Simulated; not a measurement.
## Band-structure calculation of LaSe

LaSe (2 atoms in the cell), computed with DFT, PBEsol, PAW with the program's default frozen-core files, scalar-relativistic, no spin polarisation.

It belongs to a series of runs on one base structure; here: volume scaled by 1, PAW files.

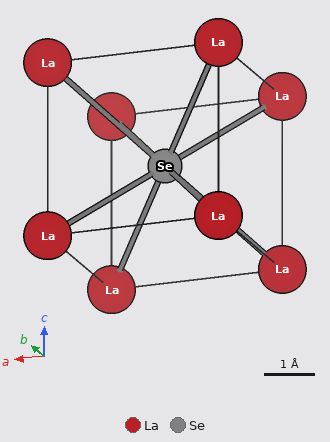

Fig. 1: The structure (ball-and-stick view of the cell of the calculation, seen at an oblique angle). An atom can appear more than once, as a periodic image.

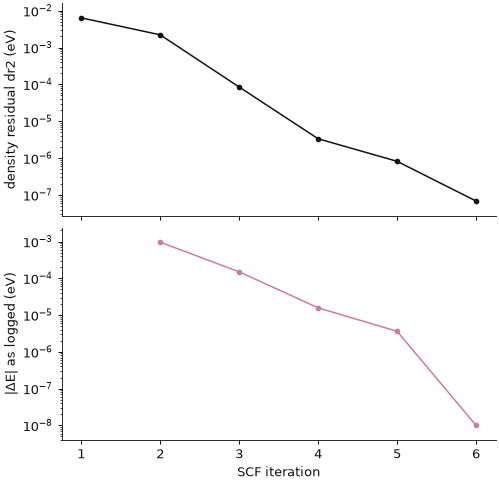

Fig. 2: Convergence of the self-consistent field: density residual dr2 and size of the energy change against the SCF iteration. The residual falls at every step.

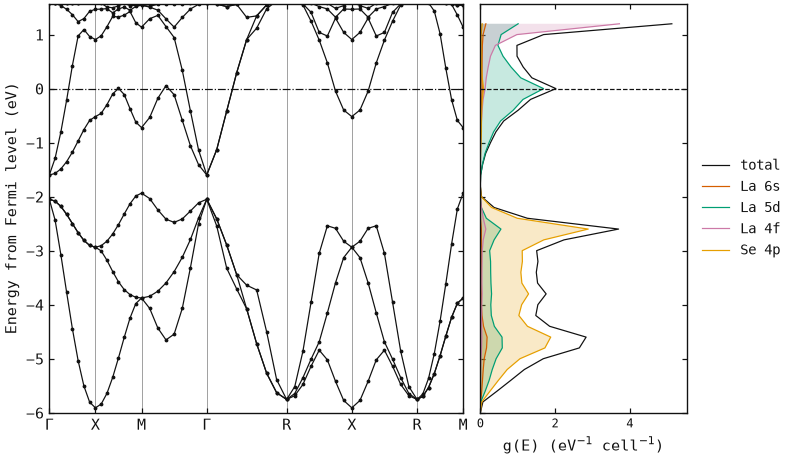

Fig. 3: Band structure along Γ–X–M–Γ–R–X–R–M and density of states (projected on Löwdin-orthogonalised atomic shells), with energies from the Fermi level. Bands cross the Fermi level: a metal at this level of theory.

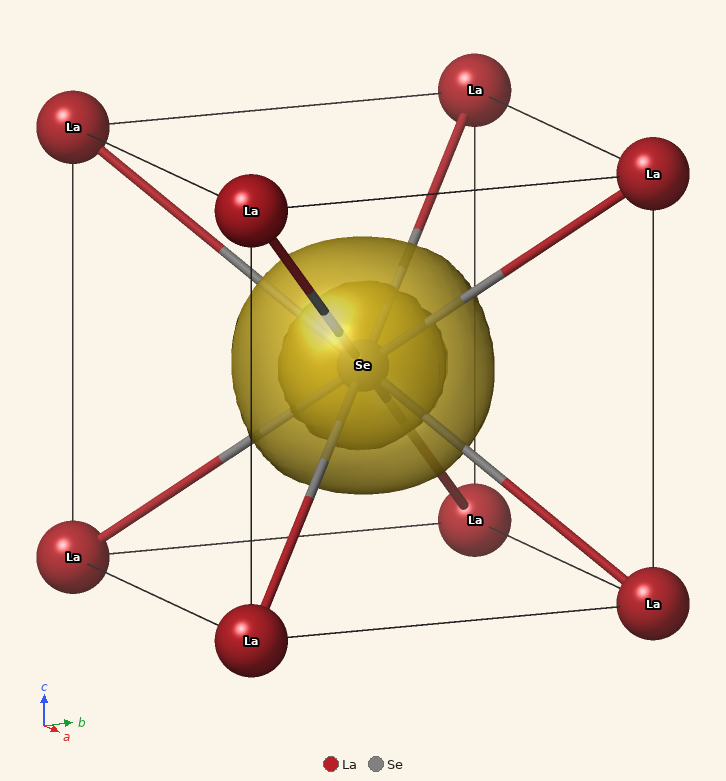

Fig. 4: Isosurface of the electron localisation function at 0.75 (yellow), seen slightly off an axis. Only the valence region is drawn (cores and ρ < 0.01 e/Å³ removed). Sticks mark near contacts. The outline is the cell set on symmetry axes. Values along the shortest contacts: La–Se (3.16 Å): the ELF peaks at about 0.80 in the valence shell of Se, 0.9 Å from its nucleus, and drops to about 0.15 between the two atoms (a polar contact without a shared pair, in a metal). In a PAW calculation such maps are meaningful between the atoms, not at the nuclei.

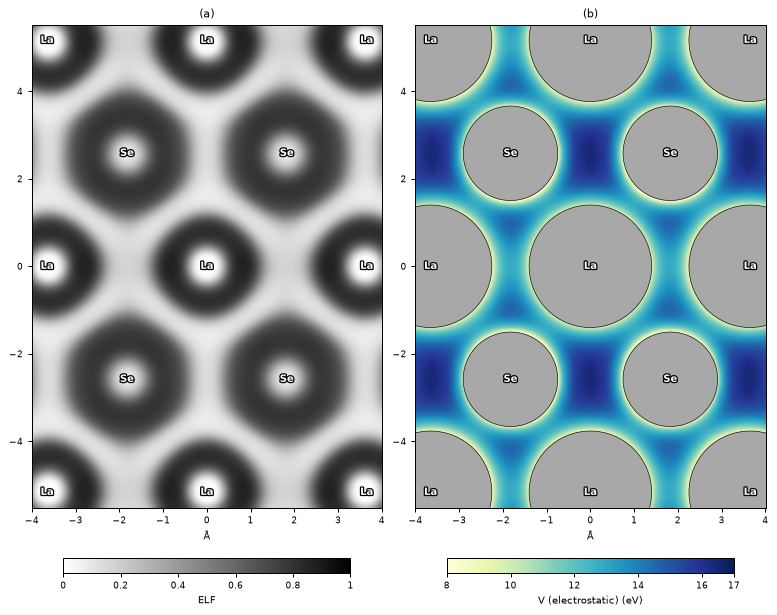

Fig. 5: (a) ELF; (b) electrostatic potential energy of an electron on the (110) plane of the conventional cell. Grey discs, where drawn, cover atomic cores. The section cuts through La and Se sites. La–Se (3.16 Å): the ELF peaks at about 0.80 in the valence shell of Se, 0.9 Å from its nucleus, and drops to about 0.15 between the two atoms; no shared pair; the contact is polar. The strong features right at La lie inside the PAW spheres (semicore, d or f shells) and say nothing about bonding. Outside the cores the potential energy rises away from the atoms and is highest about 1.8 Å from the nearest atoms; outside the discs it spans about 8 eV, and its zero is arbitrary.

The input that produced these results follows, with the program's output.

## Input file
```yaml
crystal:
  lattice:
    - [3.6532376962, 0.0, 0.0]
    - [0.0, 3.6532376962, 0.0]
    - [0.0, 0.0, 3.6532376962]
  atoms:
    - { symbol: La, position: [0.0, 0.0, 0.0] }
    - { symbol: Se, position: [0.5, 0.5, 0.5] }
kpoints:
  mp_grid: { grid: [11, 11, 11] }
  band_path:
    path:
      - [0.0, 0.0, 0.0]
      - [0.0, 0.5, 0.0]
      - [0.5, 0.5, 0.0]
      - [0.0, 0.0, 0.0]
      - [0.5, 0.5, 0.5]
      - [0.0, 0.5, 0.0]
      - [0.5, 0.5, 0.5]
      - [0.5, 0.5, 0.0]
    npoints: 8
scf:
  occupations: { method: fermi_dirac, width: 0.1 }
hamiltonian:
  xc: pbesol
  pseudopotentials: { kind: paw }
output:
  forces: true
  stress: true
  eigenvalues: true
  populations: true
  dos: { projected: true, de: 0.2, e_range: [-14, 8] }
  write_density: true
  write_potential: true
  elf: true
  volumetric_format: npy
```

Command:
```bash
dft run input.yaml --threads 1 --pin off --max-ram 2048MiB --backend cpu --events-out ev --progress --plain --runs-dir out
```

## Output
```
La: projections on atomic orbitals take those of the free atom [Kr 4d10] 4f0 5s2 5p6 5d1 6s2, of charge +0.00 (hamiltonian.pseudopotentials.projection_atoms); the dataset's partial waves leave at most 1.9e-5 of an orbital's norm unspanned inside its sphere
Engine: dft, aarch64-unknown-linux-gnu
Pseudopotentials: kind: paw
Pseudopotential: La, paw, valence charge 11, recommended cutoff 420 eV (normal), La.paw
Pseudopotential: Se, paw, valence charge 16, recommended cutoff 420 eV (normal), Se.paw
Functional definition: PBEsol
  exchange = pbesol_x
  correlation = pbesol_c
Crystal: 2 atoms, lattice volume = 48.757 Å³
Basis set: ecut = 420 eV, 949 PW (Γ), exchange–correlation on 50×50×50 points (8 copies of the dense FFT grid, shifted against one another)
Bands: 18, of which v1, the nominal top of the filled ones, is band 14 counted from 1 (13 counted from 0)
Symmetry: 48 space group operations
Space group: Pm-3m (ITA 221), of the structure as read, at distance tolerance 3.7e-5 Å
k-points: 56 of 1331
Non-local potential: La, projectors of the file, l = 0: 3, l = 1: 2, l = 2: 2, l = 3: 3
Non-local potential: Se, projectors of the file, l = 0: 2, l = 1: 2, l = 2: 3, l = 3: 1
PAW form: soft (Blöchl's): semilocal exchange-correlation on the pseudo side does not see the compensation charge
PAW frozen core: La, regenerated for the run's functional, and the local potential with it (the file was generated under x = pbe(κ = 0.804, μ = 0.2195149727645171), c = pbe(β = 0.06672455060314922))
PAW frozen core: Se, regenerated for the run's functional, and the local potential with it (the file was generated under x = pbe(κ = 0.804, μ = 0.2195149727645171), c = pbe(β = 0.06672455060314922))
PAW one-centre angular grid: La, 590 points (default); XC on 64 Gauss nodes
PAW one-centre angular grid: Se, 590 points (default); XC on 64 Gauss nodes
Initial density: superposition of atomic densities (neutral atoms: chi_scale 0, normalization atom), corrected by the library's trained network
Initial wavefunctions: pseudopotential atomic-orbital guess
Functional: x = pbesol(κ = 0.804, μ = 0.12345679012345678), c = pbesol(β = 0.046)
SCF iter   1: F=—  HF=-11589.157813 eV  |F-HF|=—  |Δ(HF+E_count)|=         —  Δρ=3.39e-3  dr2=6.38e-3  ethr=1.77e-3  ⟨swp⟩=4.4  Hψ=3920  notcnv=0
preconditioner: auto → Kerker (q_TF=auto, 2.472 Å⁻¹)  [metal: Δε(μ)=0.010 eV  Ē_g=11.478 eV  σ=0.100 eV  W_gap=0.02  n_scr=18 (ndim 8)  ℏωp=20.6 eV  f_vac=0.000  D(μ)=1.57/eV (n_scr^D=6)]
SCF iter   2: F=—  HF=-11589.156854 eV  |F-HF|=—  |Δ(HF+E_count)|=   9.59e-4  Δρ=2.07e-3  dr2=2.21e-3  ethr=2.36e-5  ⟨swp⟩=2.8  Hψ=1991  notcnv=0
SCF iter   3: F=—  HF=-11589.156704 eV  |F-HF|=—  |Δ(HF+E_count)|=   1.50e-4  Δρ=4.43e-4  dr2=8.48e-5  ethr=8.17e-6  ⟨swp⟩=2.0  Hψ=1250  notcnv=0
SCF iter   4: F=—  HF=-11589.156719 eV  |F-HF|=—  |Δ(HF+E_count)|=   1.57e-5  Δρ=8.08e-5  dr2=3.35e-6  ethr=3.14e-7  ⟨swp⟩=2.0  Hψ=1772  notcnv=0
SCF iter   5: F=—  HF=-11589.156716 eV  |F-HF|=—  |Δ(HF+E_count)|=   3.62e-6  Δρ=4.78e-5  dr2=8.19e-7  ethr=1.24e-8  ⟨swp⟩=2.2  Hψ=1798  notcnv=0
SCF iter   6: F=-11589.156716 eV  HF=-11589.156716 eV  |F-HF|=7.93e-9  |Δ(HF+E_count)|=   1.00e-8  Δρ=1.17e-5  dr2=6.86e-8  ethr=3.70e-10  ⟨swp⟩=7.2  Hψ=7133  notcnv=0
SCF 1 converged in 6 iterations: F = -11589.156716 eV  dr2 = 6.86e-8
  greatest PAW one-centre occupation: 1.000 electrons in one spin orbital (limit 2), on the Se atom at site 1 (counted from 0), in its partial waves of l = 2
NSCF: frozen V_eff on 57 k-points
SCF converged after 6 iterations
Free energy (F): -11589.156716 eV
Harris-Foulkes:  -11589.156716 eV  (|F-HF|=7.93e-9)
Internal energy: -11589.106230 eV  (E = F + TS)
E sigma→0 (E₀):  -11589.131473 eV
Entropy (-TS):   -0.050485 eV (-25.243 meV/atom)
Fermi energy:    13.863304 eV
--- Per-component energies (eV) ---
  E_band       = -324.048411
  E_kinetic    = 315.070017
  E_local      = -2560.946124  (includes V_loc(G=0)·N_el)
  E_nonlocal   = -495.993892
  E_hartree    = 1256.725596
  E_xc         = -244.150904
  E_vxc        = -248.684591  (∫ρ·V_xc dr)
  E_paw        = -7196.571722  (= ΣΔE_a)
  E_vpaw       = 153.052846  (= ΣTr[D̂ρ^β])
  E_aug_tail   = -0.000563  (compensation charges beyond the density's cutoff)
  E_ewald      = -2664.416598
  E_core_change = 1.177960  (= ΣΔE_core)
  E_smearing   = -0.050485  (= −TS)
  E_closure    = 0.000000  (closes the sum)
  Σ components = -11589.156716   (vs F -11589.156716, Δ=0.00e0)
--- Forces (eV/Å), atoms counted from 1 ---
  atom   1  La    -0.00000000    -0.00000000    -0.00000000
  atom   2  Se    -0.00000000     0.00000000     0.00000000
  max |Σ_I F_I| component: 1.91e-30 eV/Å
--- Stress (GPa, compression-positive) ---
       -0.024273       0.000000      -0.000000
        0.000000      -0.024273       0.000000
        0.000000       0.000000      -0.024273
  P = ⅓ Tr σ = -0.0243 GPa (-0.243 kbar)
--- Band table (eV; the first three rows and the last of 56) ---
  k-point 0: bands = ["-34.3040", "-34.3040", "-34.3040", "-34.3003", "-34.3003", "-19.2170", "-2.5378", "-2.5378", "-2.5378", "-0.3143", "11.8151", "11.8151", "11.8151", "12.2648", "12.2648", "15.4533", "15.4533", "15.4533"]
  k-point 1: bands = ["-34.3040", "-34.3040", "-34.3040", "-34.3003", "-34.3002", "-19.2091", "-2.7060", "-2.5270", "-2.5270", "-0.1585", "11.1530", "11.7436", "11.7436", "12.3241", "12.7810", "15.4256", "15.4508", "15.4508"]
  k-point 2: bands = ["-34.3041", "-34.3041", "-34.3040", "-34.3003", "-34.3000", "-19.1878", "-3.0838", "-2.4979", "-2.4979", "0.1962", "10.1575", "11.5517", "11.5517", "12.4961", "13.5906", "15.3393", "15.4473", "15.4473"]
  k-point 55: bands = ["-34.3045", "-34.3045", "-34.3045", "-34.2987", "-34.2987", "-18.9396", "-3.2104", "-3.2016", "-3.2016", "0.9226", "8.1758", "8.1758", "8.3085", "15.5002", "15.5002", "15.5023", "15.7714", "15.8008"]
--- Löwdin populations: 2 sites ---
  site symbol       q [e]
     0     La     10.8397
     1     Se     16.1174
  spilling = 0.001592 (of n_electrons = 27.000000)
```

## File populations.tsv
```
# site	symbol	l	j	q
# orbitals = lowdin
# n_electrons = 27.000000
# spilling = 0.001592
# projection_atom_La: [Kr 4d10] 4f0 5s2 5p6 5d1 6s2
0	La	0_5S	-	1.925229
0	La	0_6S	-	0.424532
0	La	1_5P	-	5.928883
0	La	2_5D	-	2.335482
0	La	3_4F	-	0.225535
1	Se	0_4S	-	1.674182
1	Se	1_4P	-	4.443353
1	Se	2_3D	-	9.999831
```

## File v_z.tsv
```
# z_ang	v_es[eV]	v_tot[eV]
# format = dft-planar-average/11
# xc	pbesol
# density_cutoff_ev	1680
# datasets	La=:simpson_from_first_knot:soft:shift=-1232590	Se=:simpson_from_first_knot:soft:shift=-935943
# lattice	3.653237696	0.000000000	0.000000000
# lattice	0.000000000	3.653237696	0.000000000
# lattice	0.000000000	0.000000000	3.653237696
# sites	2
# site	57	0.000000000	0.000000000	0.000000000
# site	34	1.826618848	1.826618848	1.826618848
0.000000	2.653692e0	-8.744722e0
0.146130	2.676826e0	-8.667094e0
0.292259	2.955970e0	-8.278453e0
0.438389	3.824557e0	-7.261469e0
0.584518	5.365083e0	-5.511152e0
0.730648	7.261818e0	-3.372035e0
0.876777	8.804126e0	-1.630416e0
1.022907	9.428037e0	-9.032105e-1
1.169036	9.512390e0	-8.234261e-1
1.315166	9.617236e0	-8.628629e-1
1.461295	9.807749e0	-9.337072e-1
1.607425	9.982127e0	-1.029044e0
1.753554	1.007982e1	-1.094006e0
1.899684	1.007982e1	-1.094006e0
2.045813	9.982127e0	-1.029044e0
2.191943	9.807749e0	-9.337072e-1
2.338072	9.617236e0	-8.628629e-1
2.484202	9.512390e0	-8.234261e-1
2.630331	9.428037e0	-9.032105e-1
2.776461	8.804126e0	-1.630416e0
2.922590	7.261818e0	-3.372035e0
3.068720	5.365083e0	-5.511152e0
3.214849	3.824557e0	-7.261469e0
3.360979	2.955970e0	-8.278453e0
3.507108	2.676826e0	-8.667094e0
```

## Results in brief

- outcome: converged
- space group (tolerance 0.01 Å): Pm-3m (221)
- electrons treated: 27
- free energy: −11589.1567 eV
- Fermi energy: 13.863 eV
- pressure: −0.02 GPa
- electronic character: metal
- largest force (length of the vector): under 0.001 eV/Å
- hardware: 1 thread of Arm Neoverse V1, 112 GiB of memory available, shared host
- wall time: 7.2 s
- peak memory: 0.32 GiB
